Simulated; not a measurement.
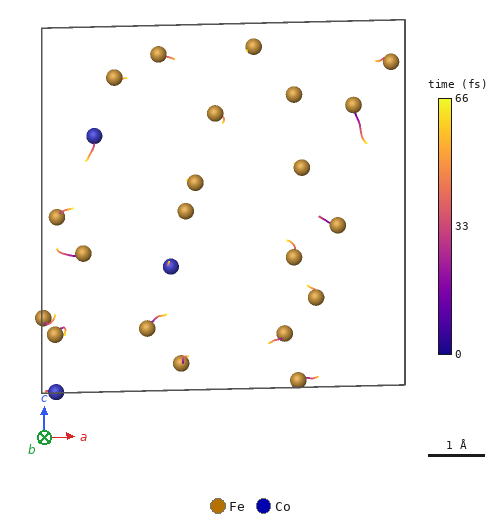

First-principles dynamics of an amorphous cell of composition Fe₇Co (24 atoms in the cell), 66 fs long. It starts from the last geometry of an earlier run, with fresh velocities. Lines trace each atom's path, coloured by time; spheres stand at the starting positions. Seen along the b axis in the simulation cell.

Computed with an electronic-structure code, DFT PBEsol, scalar-relativistic, plane waves, PAW. Set-up: plane-wave cutoff 420 eV; k-point mesh 1 × 1 × 1; Fermi-Dirac smearing 0.0922 eV; volume 1.04 times that of the reference cell; set temperature 1070 K; time step 3 fs.

Describe the motion.

Answer. Root-mean-square distances from the starting positions over the second half, with the common drift of all atoms taken out: Fe 0.31 Å, Co 0.27 Å. The run lasts only 66 fs, too short to tell vibration from diffusion. Over the second half the temperature averages 1303 K (spread ±179 K). The temperature is still falling (1456 K in the second quarter, 1126 K in the last), so the run isn't equilibrated. The potential energy in the second half lies on average 115 meV per atom below the first frame. The mean pressure there is −13.9 GPa.

Limits of the set-up: the k-point mesh may be coarse for a cell with partly filled bands; the periodic images lie only 6.3 Å apart, so the values are limited by the cell's size; an element that often carries a moment was run without spin polarisation.

The run took 5.9 min on 2 threads of AMD EPYC (Zen 3), on a shared host, peak memory 0.69 GiB.
